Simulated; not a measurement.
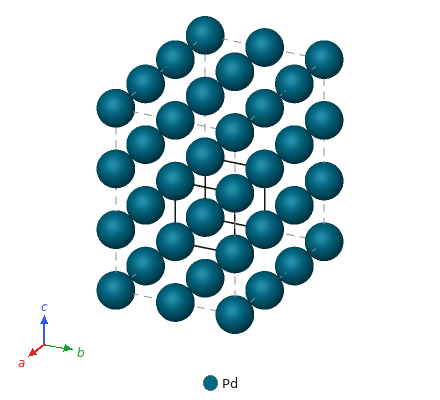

Pd (Pm-3m, No. 221): the input geometry of a calculation; the starting structure was generated, so it need not be a known form of this composition.

```yaml
crystal:
  lattice:
    - [2.63615, 0.00000, 0.00000]
    - [0.00000, 2.63615, 0.00000]
    - [0.00000, 0.00000, 2.63615]
  atoms:
    - { symbol: Pd, position: [0.00000, 0.00000, 0.00000] }
```

Q: What will a dark-field STEM-like image along [211] show? The image is simulated as a sum over atoms of Z^1.7, blurred by a 0.84 Å probe (no channelling). A slight drift was added.

A: The columns repeat on a rectangular net of 1.52 × 1.86 Å (plane group p2mm). All columns are alike (Pd). The shortest distance between visible columns is 1.52 Å in projection. Along the beam the structure repeats every 6.46 Å (by the cell; the image doesn't show it).

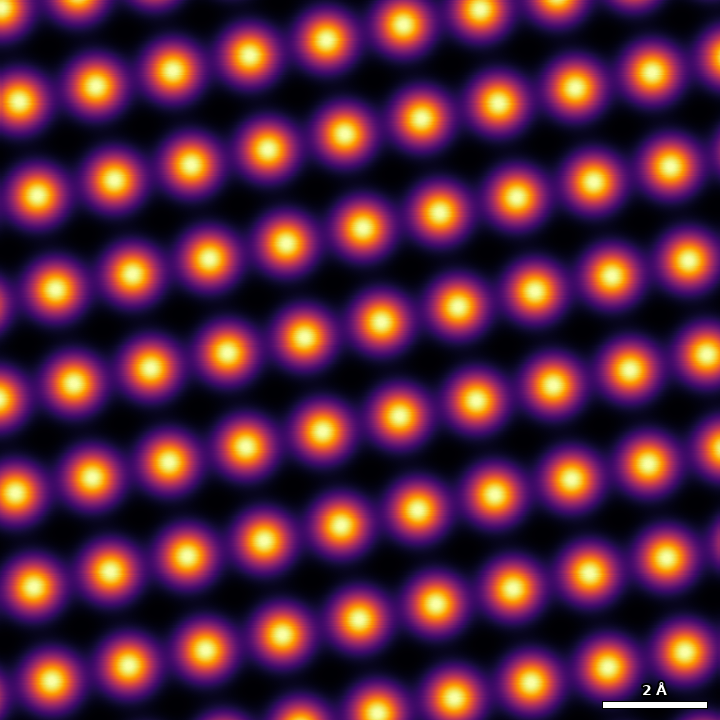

The simulated image.

Run time: the calculation behind this took 3.4 s of wall time on 2 threads (processor not recorded). The program was a development build.
